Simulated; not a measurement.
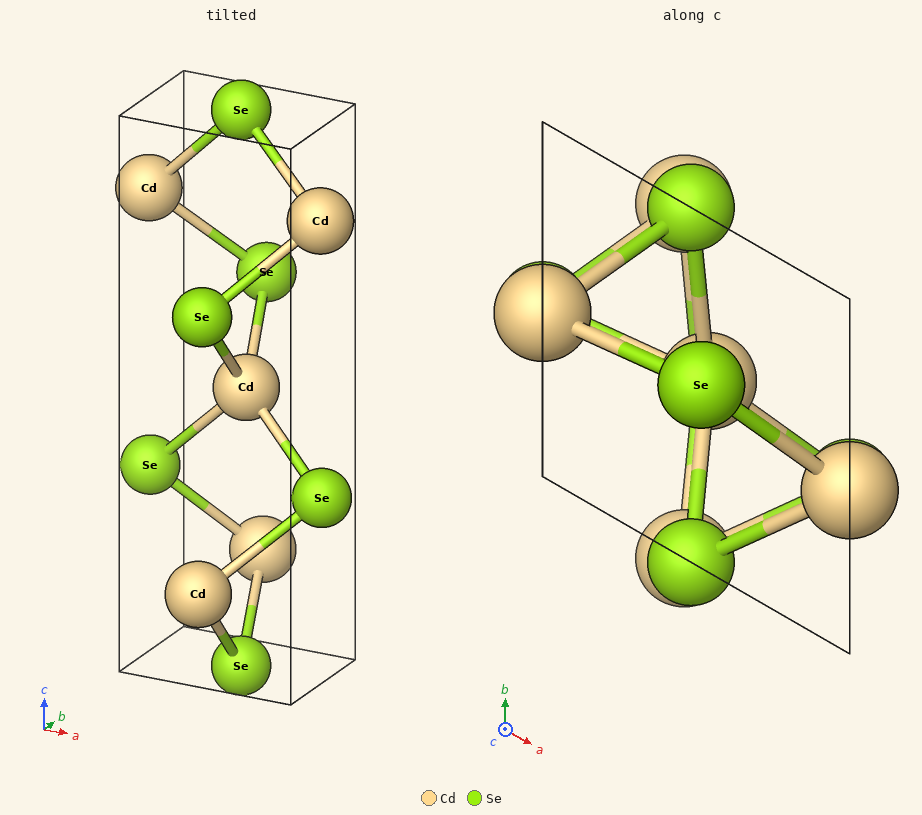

Shown here is a ball-and-stick view of the crystal, taken slightly off an axis and along the c axis. Atoms at the boundary of the conventional unit cell (the box) are drawn once for each face, edge or corner they touch. Cell: a = 4.28 Å, b = 4.28 Å, c = 9.94 Å, α = 90.00°, β = 90.00°, γ = 120.00°.

Origin of the cell: a structure type filled with these elements by a generator (whether the compound takes this form wasn't checked). Earlier steps of the study may have refined or changed the cell and positions. A calculation with the program used it as input.

**What can be read from this drawing?**

The stoichiometry is CdSe. The space group is P3_221 (No. 154); the lattice is primitive hexagonal. Cell content 3 Cd, 3 Se; Z = 3. The Cd atoms are each bonded to four Se at about 2.7 to 2.8 Å. The coordination shell of Se holds four Cd at about 2.7 to 2.8 Å. The bonds build a three-dimensional framework.

Electronic-structure method: DFT PBE, scalar-relativistic, plane waves, PAW. Parameters: a plane-wave cutoff of 420 eV, a 12×12×4 k-point grid, Gaussian smearing of 0.1 eV, no spin polarisation.

**Does it come out as a metal, or with a gap?**

No gap: in this calculation bands cross the Fermi level.

**What charge does Bader's analysis assign to each element?**

Cd +0.73 e; Se -0.73 e.

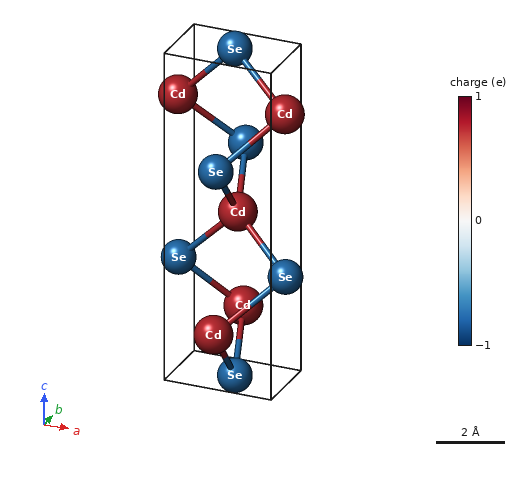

The atoms coloured by those charges. The run's cell of 6 atoms is drawn.

**Is the structure in equilibrium?**

Yes. All forces vanish to within 0.01 eV/Å. The pressure is 0.0 GPa, close to zero.

The PBE single point behind this (6 atoms in its input) took 6 min on one thread of Arm Neoverse V1, with a peak memory of 1.1 GiB. Launch command: `dft run input.yaml --threads 1 --pin off --max-ram 2560MiB --backend cpu --events-out ev --progress --plain --runs-dir out`. The host was shared, so the time is rough. The program was a development build.
